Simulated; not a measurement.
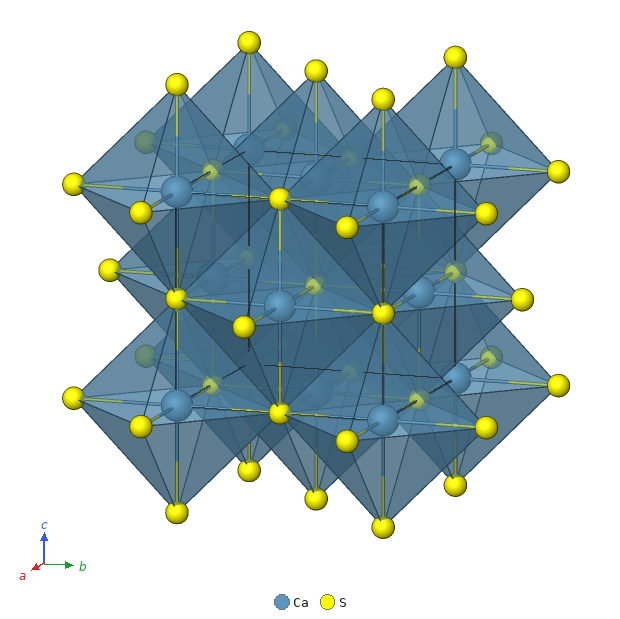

Structure drawing (polyhedral), viewed slightly off an axis. Thin lines show the conventional unit cell, with boundary atoms drawn in all their periodic places. Some atoms of the next cells are drawn as well.

CaS, rock salt (NaCl type), space group Fm-3m (No. 225), a = 5.924 Å, b = 5.924 Å, c = 5.924 Å, α = 90.00°, β = 90.00°, γ = 90.00°. Provenance: a structure type filled with these elements by a generator (whether the compound takes this form wasn't checked). The cell was then strained or its atoms displaced on purpose. It went into a calculation with the program.

This one geometry was computed with an electronic-structure code (DFT, plane waves, PAW) at three levels of theory: r2SCAN, HSE06 and PBE. It was relaxed with r2SCAN and then strained.

### How does the band gap change with the level of theory?

PBE: a gap of 2.58 eV, indirect; r2SCAN: a gap of 3.02 eV, indirect; HSE06: a gap of 3.64 eV, indirect.

### Collect the results in a table.

| level | cutoff (eV) | k-mesh of the run's cell | gap (eV) | pressure (GPa) |
| --- | --- | --- | --- | --- |
| r2SCAN | 500 | 8×8×8 | 3.02 | -5.7 |
| HSE06 | 420 | 6×6×6 | 3.64 | -5.5 |
| PBE | 420 | 8×8×8 | 2.58 | -5.0 |

Gaps are taken on the k-mesh, the band path or extra points of each run.

Wall times with 2 atoms in the input: PBE single point, 2.8 s; r2SCAN single point, 6.4 s; HSE06 single point, 2.5 min. They ran on 2 threads (processor not recorded). Launch command: `dft run input.yaml --threads 2 --pin off --max-ram 2211MiB --backend cpu --events-out ev --progress --plain --runs-dir out`. This isn't a like-for-like benchmark. The program was a development build.
